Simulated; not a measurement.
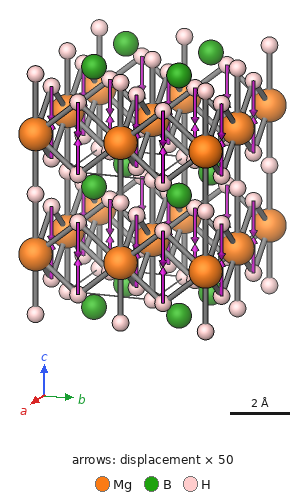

This is a relaxation of solid MgBH₅ (built on the SiSnPd5-123 type type). The starting structure is drawn; purple arrows show the displacements (the part carried along by the change of the cell is left out), magnified 50 times.

A ball-and-stick model of the cell of the calculation, repeated 2 × 2 × 2 with one cell outlined, seen slightly off an axis.

Theory: DFT, r2SCAN+rVV10, plane waves, PAW. Set-up: plane-wave cutoff 500 eV; k-point mesh 8 × 8 × 6; occupations fermi dirac; smearing width 0.03 eV; no spin polarisation; cell and atoms relaxed; force threshold 0.01 eV/Å; at most 120 steps.

Q: Which element moves most?

A: Hydrogen: up to 0.026 Å, against 0.000 Å for boron.

Q: What happened in the run?

A: The energy falls by 10.4 meV per atom in 6 accepted moves (8 points after the start). Largest force component: 0.09 eV/Å at the start, 0.00012 eV/Å at the end. Pressure: 0.21 GPa at the start and 0.00 GPa at the end. The line search rejected the trial step at point 2 of the run, counted from 0. At 1 point the geometry stayed and the basis and grid were re-selected for the new cell (energy shift of less than 0.05 meV per atom at most each time). The largest moves relative to the cell, 0.026 Å, are those of H atoms. B and Mg stay in place. The drawn cell changes as follows: a = b 3.092 → 3.191 Å (+3.2 %), c 4.247 → 4.015 Å (−5.5 %); the volume changes by +0.7 %. Among the contacts that change: H–Mg 2.124 → 2.008 Å, H–Mg 2.005 → 1.985 Å. Among the angles between lasting bonds that change: Mg–H–Mg 100.9° → 107.0°. The space group stays P4/mmm (No. 123).

Cost: the r2SCAN+rVV10 relaxation behind this (7 atoms in its input) needed 18 s of wall time on 4 threads of Arm Neoverse V1, with a peak memory of 0.49 GiB. Launch command: `dft run input.yaml --threads 4 --pin off --max-ram 4608MiB --backend cpu --events-out ev --progress --plain --runs-dir out`. The host was shared, so the time is rough. The program was a development build.
